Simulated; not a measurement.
# SrTi$_{2}$O$_{4}$: what the fields show

```
CELL_PARAMETERS angstrom
3.17918 0.00000 0.00000
0.00000 9.91093 0.00000
0.00000 0.00000 10.27477
ATOMIC_POSITIONS crystal
Sr 0.00000 0.61893 0.25000
Sr 0.50000 0.11893 0.25000
Sr 0.00000 0.38107 0.75000
Sr 0.50000 0.88107 0.75000
Ti 0.00000 0.12423 0.93764
Ti 0.50000 0.62423 0.93764
Ti 0.00000 0.12423 0.56236
Ti 0.50000 0.62423 0.56236
Ti 0.00000 0.87577 0.43764
Ti 0.50000 0.37577 0.43764
Ti 0.00000 0.87577 0.06236
Ti 0.50000 0.37577 0.06236
O 0.00000 0.07496 0.75000
O 0.50000 0.57496 0.75000
O 0.00000 0.76309 0.89980
O 0.50000 0.26309 0.89980
O 0.00000 0.76309 0.60020
O 0.50000 0.26309 0.60020
O 0.00000 0.92504 0.25000
O 0.50000 0.42504 0.25000
O 0.00000 0.23691 0.39980
O 0.50000 0.73691 0.39980
O 0.00000 0.23691 0.10020
O 0.50000 0.73691 0.10020
O 0.00000 0.50000 0.00000
O 0.50000 0.00000 0.00000
O 0.00000 0.50000 0.50000
O 0.50000 0.00000 0.50000
```

Space group Cmcm; a generated structure, not necessarily the stable one; computed pressure about −4 GPa in this cell; computed without spin polarisation.

These are results of an electronic-structure code, DFT r2SCAN, scalar-relativistic, plane waves, PAW, not measurements.

In a PAW calculation such maps are meaningful between the atoms, not at the nuclei.

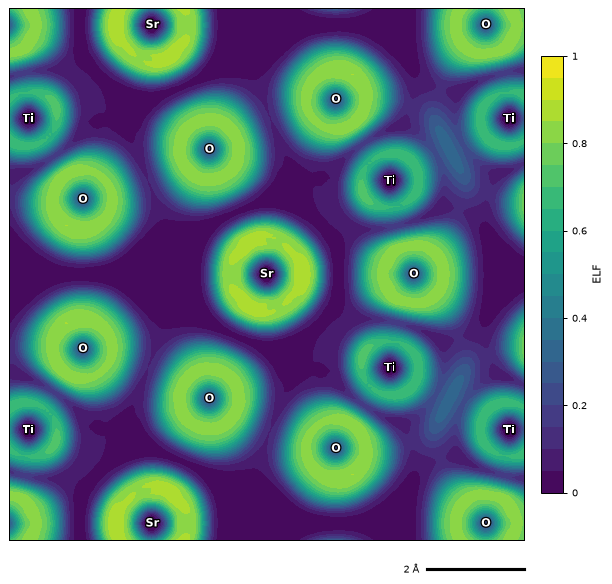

Figure 1. ELF on the (100) plane of the conventional cell.

> What do the fields say about this system?

Atoms in the plane: Sr, Ti and O.
Ti–O (1.99 Å): the ELF peaks at about 0.85 in the valence shell of O, 0.6 Å from its nucleus, and is about 0.20 at the midpoint: no localised pair shows between them.
Ti–Ti (2.78 Å): the ELF is about 0.35 at the midpoint.
Sr–O (2.83 Å): the ELF is about 0.05 at the midpoint: no localised pair shows between them.
The features right at Sr and Ti lie inside the PAW spheres, where the map follows smoothed inner orbitals and isn't to be read closely.

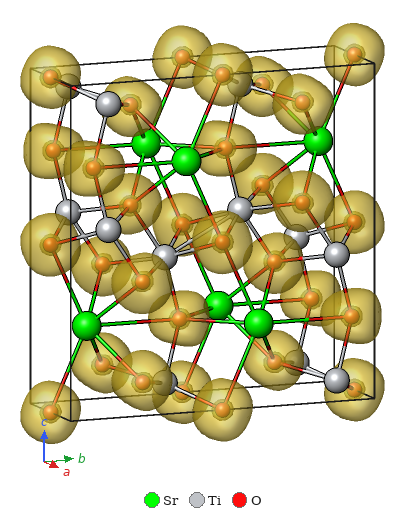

Figure 2. Isosurface of the electron localisation function at 0.65 (yellow), seen slightly off an axis. Only the valence region is drawn (cores and ρ < 0.01 e/Å³ removed). Sticks mark near contacts.

> Where are the electrons localised?

At this value the surface marks out 16 regions wrapped around O (the valence shell of each), counted in one cell of 28 atoms. Any copies at cell faces, edges or corners count once. Profiles from the grid: Sr–O (2.49 Å): the ELF peaks at about 0.80 in the valence shell of O, 0.7 Å from its nucleus, and drops to about 0.05 between the two atoms: no shared electron pair shows on this line.

> Does the calculation make it a metal, or give it a gap?

It has no gap at the Fermi level in this calculation; for some compounds with open d or f shells that is a failure of the functional, or of the magnetic order tried, and not a property.

Cost: the r2SCAN single point behind this (14 atoms in its input) took 4.4 min of wall time on one thread of Intel Xeon 6975P-C (Granite Rapids), with a peak memory of 2.1 GiB. Command: `dft run input.yaml --threads 1 --pin off --max-ram 2560MiB --backend cpu --events-out ev --progress --plain --runs-dir out`. The host was shared, so the time is rough. The program was a development build.
